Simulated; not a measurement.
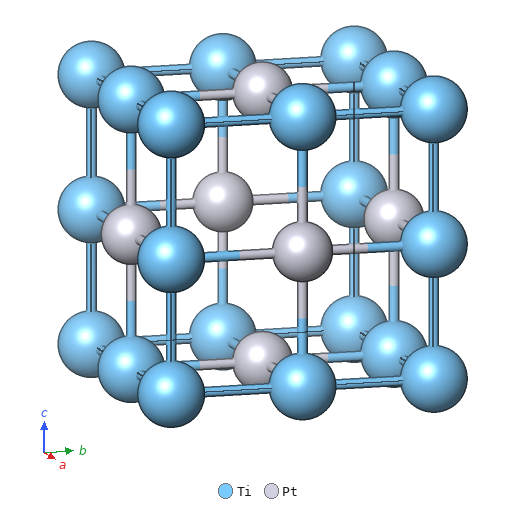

Ball-and-stick drawing of the structure, looking slightly off an axis. The frame is the conventional unit cell; atoms at its boundary are shown with their periodic copies. Cell: a = 5.13 Å, b = 5.13 Å, c = 5.13 Å, α = 90.00°, β = 90.00°, γ = 90.00°.

Origin of the cell: a random cell made by a generator, so it need not be a real form of the compound. Earlier steps of the study may have refined or changed the cell and positions. The program was used for an electronic-structure calculation on it.

Question: What can be read from this drawing?

Answer: Its composition is Ti4Pt3. Its lattice is primitive cubic, its space group Pm-3m (No. 221). Counting shared atoms by their share gives 4 Ti, 3 Pt, or 7 atoms. Pt is coordinated by four Ti in a square planar arrangement at about 2.6 Å. Ti takes two kinds of site: 3d with four Pt and two Ti in an octahedral arrangement (about 2.6 Å to Pt, 2.6 Å to Ti); 1a with six Ti in an octahedral arrangement at about 2.6 Å. The bonds build a three-dimensional framework.

Electronic-structure method: DFT PBE, scalar-relativistic, plane waves, PAW. Parameters: E_cut = 420 eV, an 8×8×8 grid in reciprocal space, Gaussian smearing of 0.1 eV, no spin polarisation.

Question: How large a gap does the method give, if there is one?

Answer: No gap: in this calculation bands cross the Fermi level.

Question: What charge does Bader's analysis assign to each element?

Answer: Ti +0.24 to +1.01 e; Pt -1.09 e.

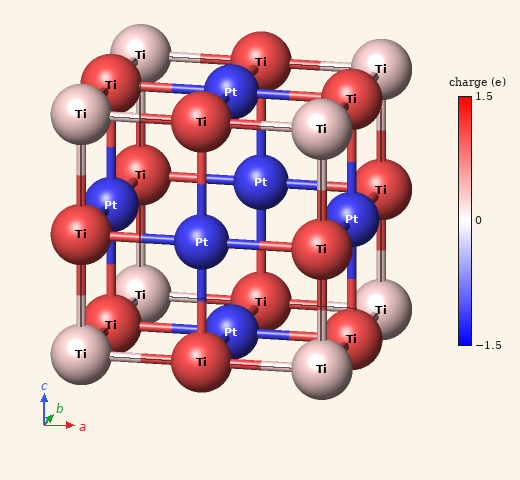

The atoms coloured by those charges. The run's cell of 7 atoms is drawn.

Question: Has the structure come to rest?

Answer: Yes. All forces vanish to within 0.01 eV/Å. The pressure is 0.0 GPa, close to zero.

The PBE single point behind this (7 atoms in its input) needed 1.7 min of wall time on one thread of Intel Xeon Platinum 8375C (Ice Lake), with a peak memory of 0.76 GiB. Launch command: `dft run input.yaml --threads 1 --pin off --max-ram 2560MiB --backend cpu --events-out ev --progress --plain --runs-dir out`. The host was shared with other jobs. The program was a development build.
